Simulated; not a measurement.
# LiNbO₃: what the fields show

The calculation's input:

```
crystal:
  lattice:
    - [4.1933262653, 0.0, 0.0]
    - [-2.0966631327, 3.6315270721, 0.0]
    - [0.0, 0.0, 5.6292932235]
  atoms:
    - { symbol: Li, position: [0.0, 0.0, 0.0] }
    - { symbol: Nb, position: [0.0, 0.0, 0.5] }
    - { symbol: O, position: [0.5, 0.0, 0.5] }
    - { symbol: O, position: [0.0, 0.5, 0.5] }
    - { symbol: O, position: [0.5, 0.5, 0.5] }
basis:
  ecutwfc: 420
kpoints:
  mp_grid: { grid: [12, 12, 8] }
hamiltonian:
  xc: pbe
scf:
  occupations: { method: gaussian, width: 0.1 }
output:
  forces: true
  stress: true
  eigenvalues: true
  write_density: true
  write_potential: true
  elf: true
  volumetric_format: npy
relax:
  adjacent_minimum: "off"
  f_tol: 0.01
  max_steps: 80
  cell: { stress_tol: 0.05 }
```

Launched as:

```sh
dft run input.yaml --threads 1 --pin off --max-ram 2560MiB --backend cpu --events-out ev --progress --plain --runs-dir out
```

Below, planes, directions and counts refer to the conventional cell (a = 4.20 Å, b = 4.20 Å, c = 5.63 Å, α = 90.00°, β = 90.00°, γ = 120.00°).

The fields are those of the run's last geometry, not of the input's.

Space group P6/mmm; a structure generated by program, which may or may not match a known phase.

All numbers below come from DFT PBE, scalar-relativistic, plane waves, PAW.

Core electrons are frozen (PAW), and the valence fields are smoothed inside the atomic spheres.

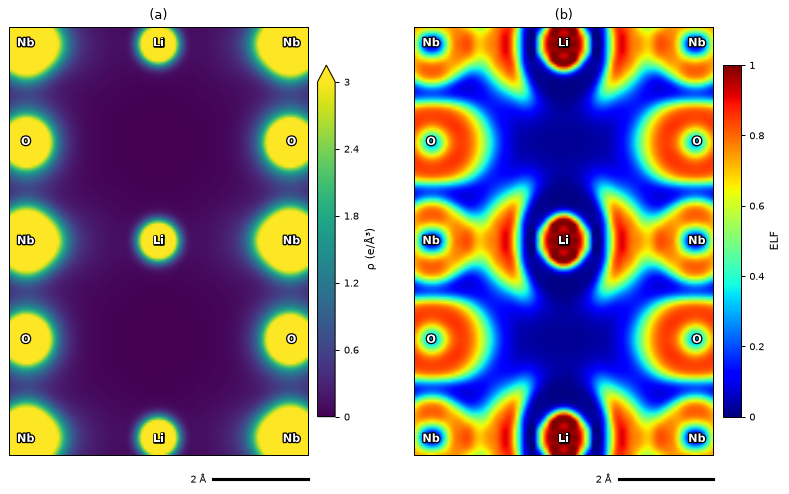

Figure 1. (a) valence electron density; (b) ELF on the (11̄0) plane of the conventional cell.

Q: Interpret the plot.

A: The plane passes through Li, Nb and O nuclei.
Nb–O (2.10 Å): the density is about 0.67 e/Å³ at the midpoint; the ELF peaks at about 0.85 in the valence shell of O, 0.6 Å from its nucleus, and drops to about 0.20 between the two atoms (no shared electron pair shows on this line).
Li–Nb (2.82 Å): ρ is about 0.26 e/Å³ halfway; the ELF peaks at about 0.90 between the atoms.
Between the atoms the lowest density in this plane is 0.006 e/Å³.
The features right at Li and Nb lie inside the PAW spheres, where the map follows smoothed inner orbitals and isn't to be read closely.

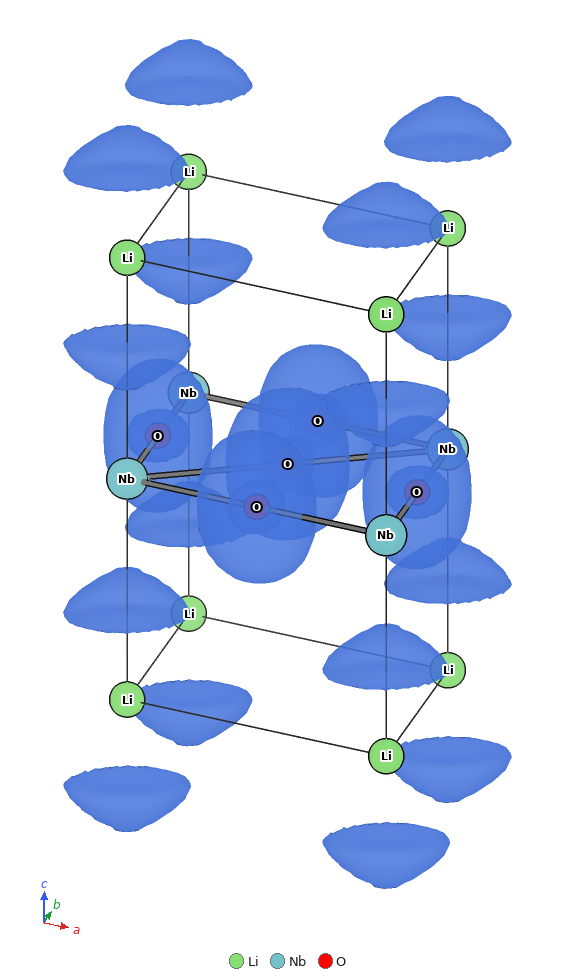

Figure 2. Isosurface of the ELF at 0.7 (blue), seen slightly off an axis. Core shells and regions of very low density are left out. Sticks mark near contacts.

Q: Describe the localisation domains.

A: The ELF exceeds this value in two lobes of the valence shell of Li pointing towards Nb (polar bonds) and three regions wrapped around O (the valence shell of each), counted in one cell of 5 atoms. Regions shared between cells count once.

Q: Does the calculation make it a metal, or give it a gap?

A: It has no gap at the Fermi level in this calculation; for some compounds with open d or f shells that is a failure of the functional, or of the magnetic order tried, and not a property.

The PBE cell relaxation behind this (5 atoms in its input) took 27 s of wall time on one thread of Arm Neoverse V2, with a peak memory of 0.45 GiB. The host was shared, and the program was a development build.
